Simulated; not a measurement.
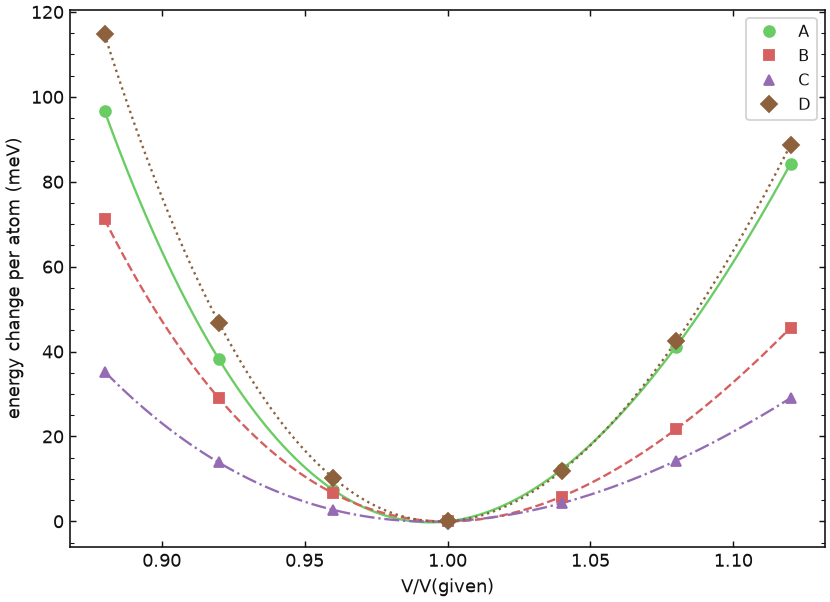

The picture above shows the energy change per atom against V/V(given), with one curve for each element, for Hf, Pb, Yb and Zr (all in space group Im-3m (No. 229)). The labels are replaced by letters.

Calculation: plane-wave DFT, scalar-relativistic PAW made under PBE with cores redone for the functional, no dispersion; the given relaxed cell is scaled uniformly, energy at zero smearing counts from the unscaled cell, pressure at the given Fermi-Dirac smearing is positive in compression. Level: PBE, no spin polarisation.

wave cutoff 420 eV; smearing width 0.1 eV.

> Which letter stands for which compound?

A: Zr; B: Pb; C: Yb; D: Hf.

Timing: 28 timed runs behind this (PBE equation of state) needed 1.7 to 6.3 s of wall time each (median 3.3 s), on one thread of Intel Xeon Platinum 8259CL (Skylake/Cascade Lake). The hosts were shared, and the program was a development build.
